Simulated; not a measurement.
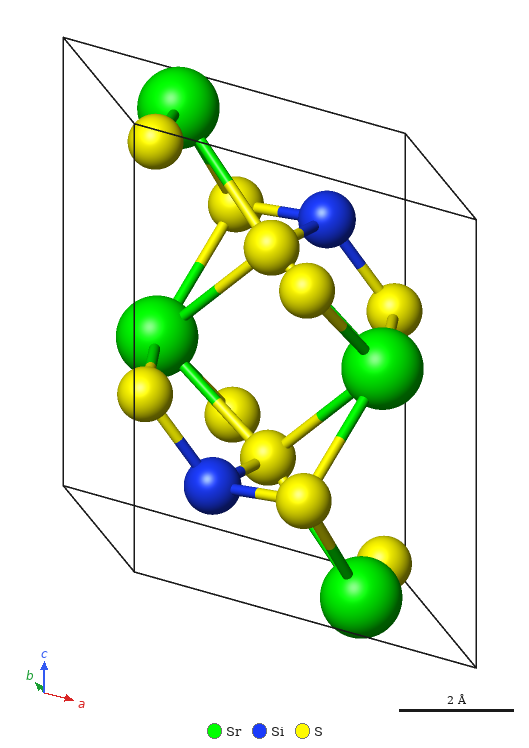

Shown here is a ball-and-stick view of the crystal, taken slightly off an axis. One conventional unit cell is framed, with atoms on its boundary repeated. Cell: a = 6.47 Å, b = 6.54 Å, c = 8.14 Å, α = 90.00°, β = 108.29°, γ = 90.00°.

The model is a generated cell, made by putting these elements into a known structure type (the compound may or may not exist in this form); its atoms and cell weren't optimised. It went into a calculation with the program.

Describe the crystal.

Answer. The structure is one of Sr2SiS4. Its lattice is primitive monoclinic, its space group P2_1/m (No. 11). The cell comprises 2 formula units: 4 Sr, 2 Si, 8 S.

Theory: DFT, PAW plane waves, r2SCAN. Numerical settings: a 500 eV plane-wave basis, k-grid 4×4×4, Gaussian smearing of 0.26 eV, no spin polarisation.

Metal or not?

Answer. An insulator at this level, with a gap of 3.32 eV on the k-mesh.

How are the electrons shared out in a Bader analysis?

Answer. Sr +1.54 to +1.58 e; Si +2.74 e; S -1.47 e.

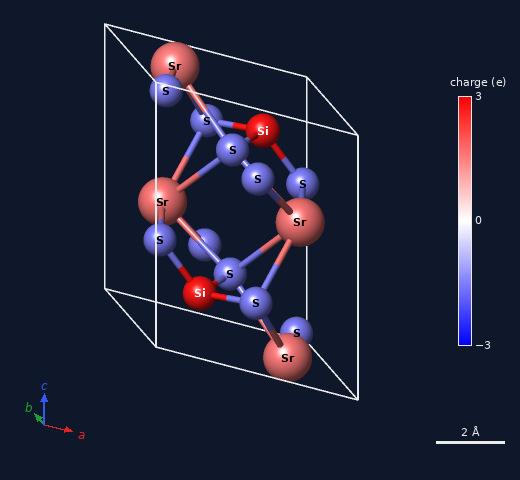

The atoms coloured by those charges. The run's cell of 14 atoms is drawn.

Is this an equilibrium geometry for the method given?

Answer. No. The largest force is 0.19 eV/Å, on S. The pressure is 2.8 GPa, so the cell would expand.

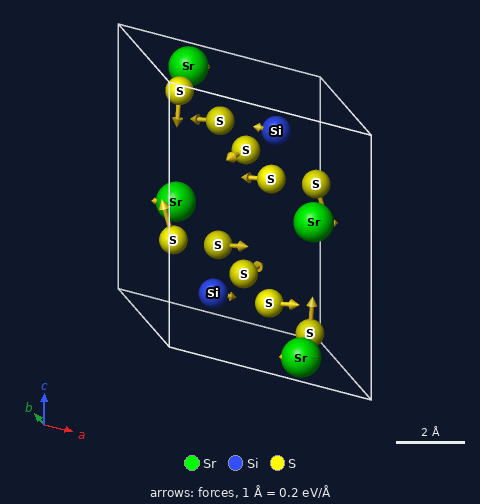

The forces as arrows. The run's cell of 14 atoms is drawn.

Cost: the run behind this (14 atoms in its input) took 4.3 min on one thread (processor not recorded). The program was a development build.
